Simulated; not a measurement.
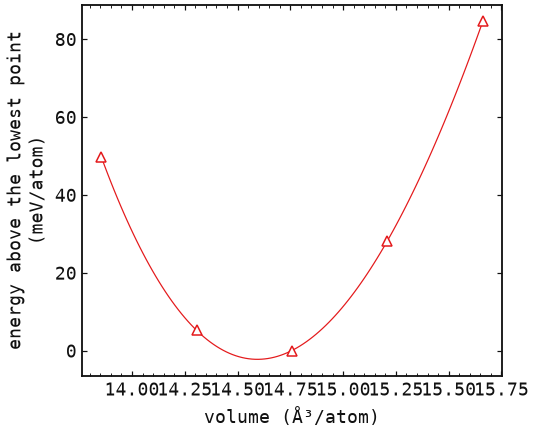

Plotted: energy above the lowest point against volume for Re, space group Fm-3m (No. 225) (one of a set of cubic test structures, which need not be the stable phase).

How it was computed, with a development build: equation of state of a cubic crystal from periodic Kohn-Sham density functional theory without spin, third-order Birch-Murnaghan fit to the free energies; pressure corrected for the finite basis. Level: HSE06.

| setting | value |
| --- | --- |
| structure type | fcc |
| atoms in cell | 1 |
| space group number | 225 |
| lattice centring | face-centred primitive |
| k mesh | 6×6×6 |
| occupation method | Fermi–Dirac |
| occupation width | 0.1 eV |
| wave cutoff | 700 eV |
| datasets | hard PAW |
| density tolerance | 1e-10 eV |
| bands | 19 |
| density cutoff ratio | 4 |
| search for lower states | default |
| exchange singularity | regularized |

Give the values behind the plot as a table.

```
volume (Å³/atom)  energy above the lowest point (meV/atom)
           13.85                                      49.7
           14.31                                       5.2
           14.76                                       0.0
           15.21                                      28.2
           15.66                                      84.5
```

Limits of the calculation: coarse k-mesh, values are not converged in k; cubic model structure, not the ambient form; pseudopotentials made with PBE, not this functional.
